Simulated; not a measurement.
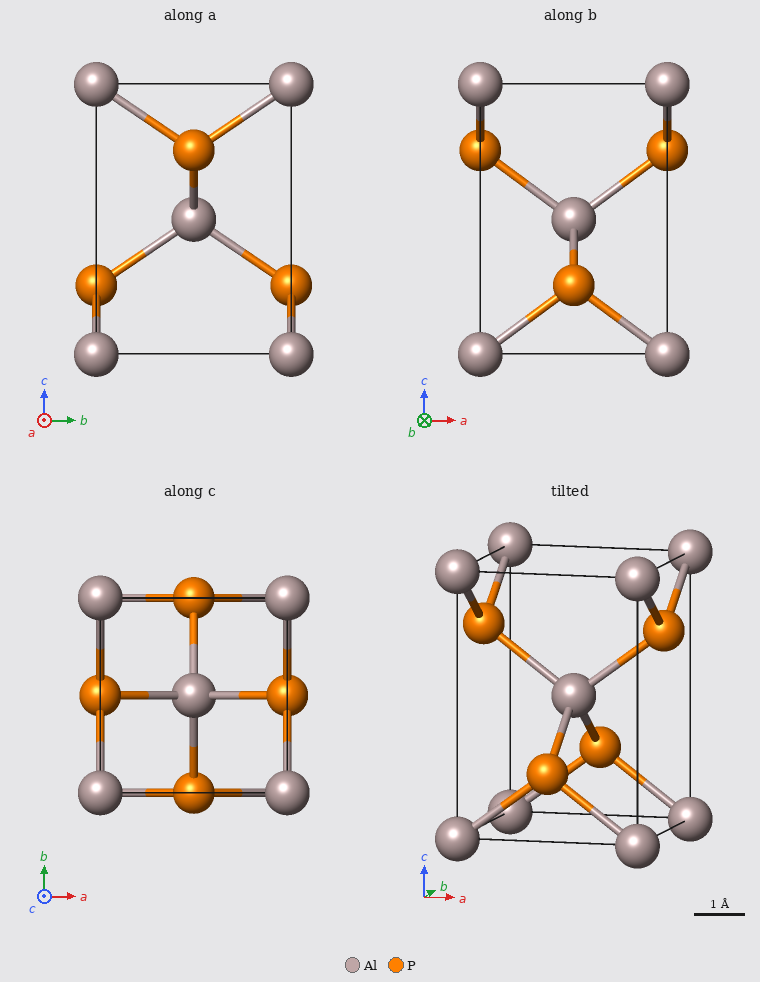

Drawn in the ball-and-stick manner and seen along the a axis, along the b axis, along the c axis and slightly off an axis. The conventional unit cell is outlined; an atom on or near a face, edge or corner is repeated at each equivalent position.

Lattice parameters: a = 3.794 Å, b = 3.954 Å, c = 5.479 Å, α = 90.00°, β = 90.00°, γ = 90.00°. Put a along x and b in the xy plane.

**Record the structure as a POSCAR file, with free fractional coordinates to two decimals.**

```
Al P
1.0
     3.794    0.000    0.000
     0.000    3.954    0.000
     0.000    0.000    5.479
Al P
2 2
Direct
  0.50 0.50 0.50
  0.00 0.00 0.00
  0.00 0.50 0.75
  0.50 0.00 0.25
```

Starting structure: a structure type filled with these elements by a generator (whether the compound takes this form wasn't checked). The cell was then strained or its atoms displaced on purpose. The program was used for an electronic-structure calculation on it.

Run time: the HSE06 single point behind this (2 atoms in its input) needed 27 s of wall time on 4 threads (processor not recorded). The program was a development build.
